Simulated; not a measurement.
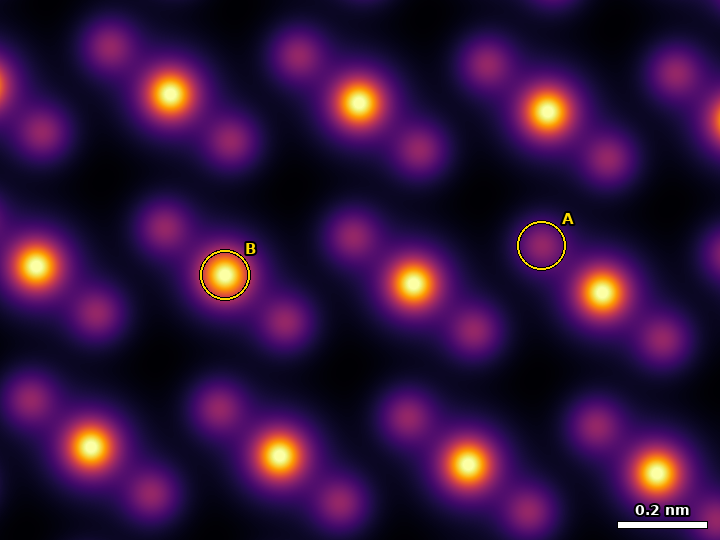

Integrated-DPC-like image of ThS₂ (Fm-3m, No. 225) along [110]. Simulated as the projected potential of neutral atoms (B = 0.5 Å²) blurred by a 0.64 Å probe, the thin-sample limit of integrated differential phase contrast. The display is stretched by a gamma of 0.8; percentages refer to the linear signal. Atomic positions: the input geometry of an electronic-structure calculation (not necessarily at equilibrium); the starting structure was generated, so it need not be a known form of this composition.

```xyz
12
Lattice="7.0097 0.0000 0.0000 0.0000 7.0097 0.0000 0.0000 0.0000 7.0097" Properties=species:S:1:pos:R:3 pbc="T T T"
Th    0.0000    0.0000    0.0000
S     1.7524    5.2572    5.2572
S     1.7524    1.7524    5.2572
Th    0.0000    3.5048    3.5048
S     1.7524    1.7524    1.7524
S     1.7524    5.2572    1.7524
Th    3.5048    0.0000    3.5048
S     5.2572    5.2572    1.7524
S     5.2572    1.7524    1.7524
Th    3.5048    3.5048    0.0000
S     5.2572    1.7524    5.2572
S     5.2572    5.2572    5.2572
```

Name the elements in each circled column.

Answer. A: S (1 S per 4.96 Å along the beam; about 30 % of the brightest peak). B: Th (1 Th per 4.96 Å along the beam; the brightest kind). Brightness is counted from the darkest point of the image.

Timing: the PBE single point behind this (3 atoms in its input) took 1.4 s (wall time) on 4 threads (processor not recorded). The program was a development build.
